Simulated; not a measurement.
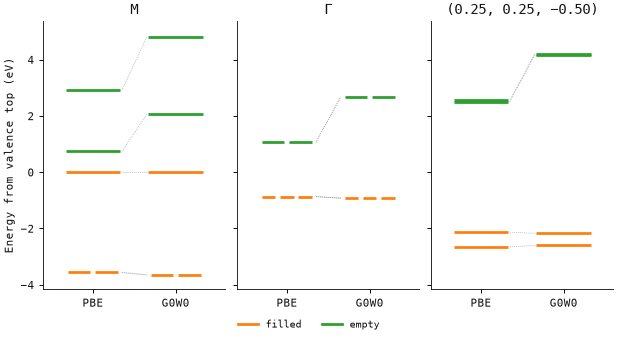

Levels at M, Γ and (0.25, 0.25, −0.50) in PBE and in G0W0, each set counted from its own valence top. Degenerate partners of corrected states are drawn at the same energy at named points, and can be missing at the others.

System: CsCl-type CaSe, space group Pm-3m (No. 221), 2 atoms in the cell, relaxed with r2SCAN; cubic a = 3.635 Å. Starting point: PBE, built-in PAW set, no spin polarisation, no spin-orbit coupling, 4×4×4 k mesh, 420 eV cutoff, fixed occupations. Many-body step: G0W0 with empty bands 510, screening cutoff 260 eV and frequency treatment contour deformation.

Question: By how much does the gap open?

Answer: Over the k points that were corrected, the smallest gap goes from 0.74 eV in PBE (direct at M) to 2.05 eV in G0W0 (direct at M), a change of +1.31 eV (+178 %).

Question: Is the correction a rigid shift of the empty levels?

Answer: Counted from the valence top, the lowest empty level moves by +1.31 eV at M, +1.62 eV at Γ and +1.66 eV at (0.25, 0.25, −0.50): a spread of 0.35 eV on a mean of 1.53 eV, so one scissor shift describes this level only roughly. Only two empty levels a point were corrected, so a higher one could drop under them. At (0.25, 0.25, −0.50) two empty levels change order: the one that is lowest in PBE moves by +1.70 eV.

Question: What are the quasiparticle weights at the band edges?

Answer: The quasiparticle weight (renormalisation factor) lies between 0.74 and 0.78 for the top filled and first empty levels.

| k point | PBE direct gap (eV) | G0W0 direct gap (eV) |
| --- | --- | --- |
| M | 0.74 | 2.05 |
| Γ | 1.93 | 3.60 |
| (0.25, 0.25, −0.50) | 4.64 | 6.33 |

The k mesh is coarse (spacing up to 0.43 Å⁻¹), so the values aren't converged. The GW screening of so narrow a gap isn't settled on this k mesh. Spin-orbit coupling is left out, which matters for Se. The usual form of CaSe is rocksalt. Bands, cutoffs and mesh are finite, so these values aren't at the basis limit.

Timing: the run behind this (2 atoms in its input) took 10 s of wall time on one NVIDIA H100 GPU, with 2 threads of AMD EPYC 7R13 (Zen 3). The host was shared, and the program was a development build.
